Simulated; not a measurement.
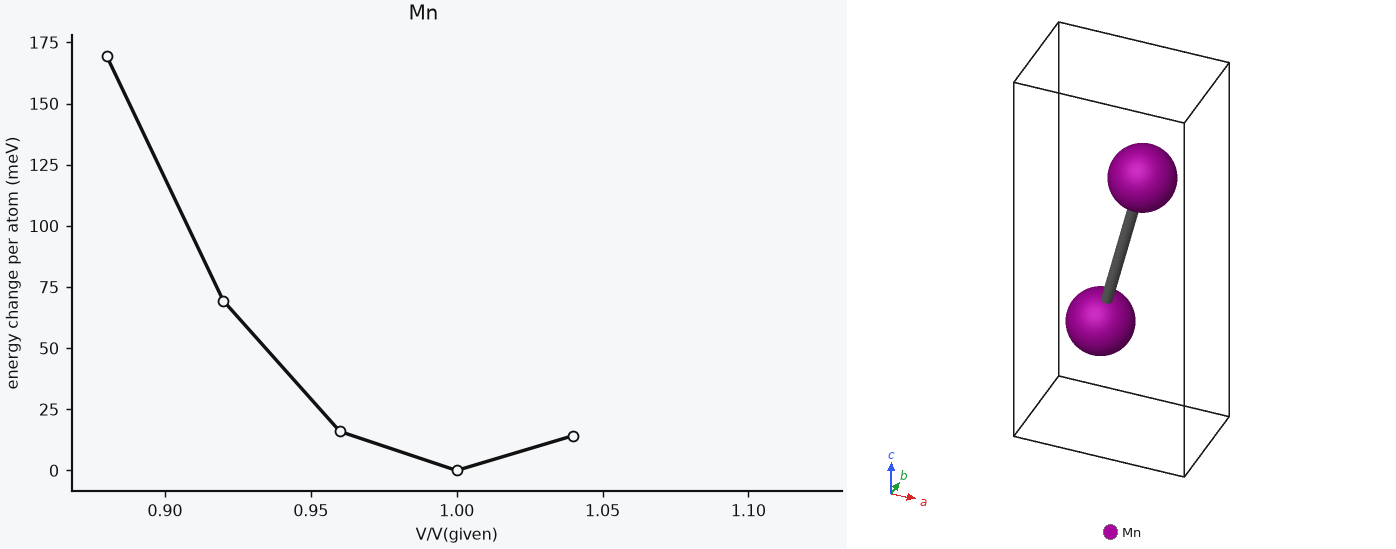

The picture above shows the energy change per atom against V/V(given) for Mn, space group P6_3/mmc (No. 194). The conventional cell is drawn beside the plot.

Cell as given: a = 2.481 Å, b = 2.481 Å, c = 4.016 Å, α = 90.00°, β = 90.00°, γ = 120.00°; 2 atoms.

How it was computed, with an electronic-structure code: plane-wave DFT, scalar-relativistic PAW made under PBE with cores redone for the functional, no dispersion; the given relaxed cell is scaled uniformly, energy at zero smearing counts from the unscaled cell, pressure at the given Fermi-Dirac smearing is positive in compression. Level: PBE, spin-polarised. The state reached is without moments.

| setting | value |
| --- | --- |
| wave cutoff | 420 eV |
| smearing width | 0.05 eV |
| k mesh | 16×16×9 |

V(given) is 10.70 Å³/atom.

The points at V/V(given) 1.08 and 1.12 are left out of the plot. What values does the calculation give there?

```
V/V(given)  energy change per atom (meV)
      1.08                            53
      1.12                           111
```

Caveats: search for a lower magnetic state is off.

Cost: 7 timed runs behind this (PBE equation of state; inputs of 2 atoms) took 14 to 26 s of wall time each (median 20 s), on one thread of Intel Xeon Platinum 8259CL (Skylake/Cascade Lake). The hosts were shared with other jobs. The program was a development build.
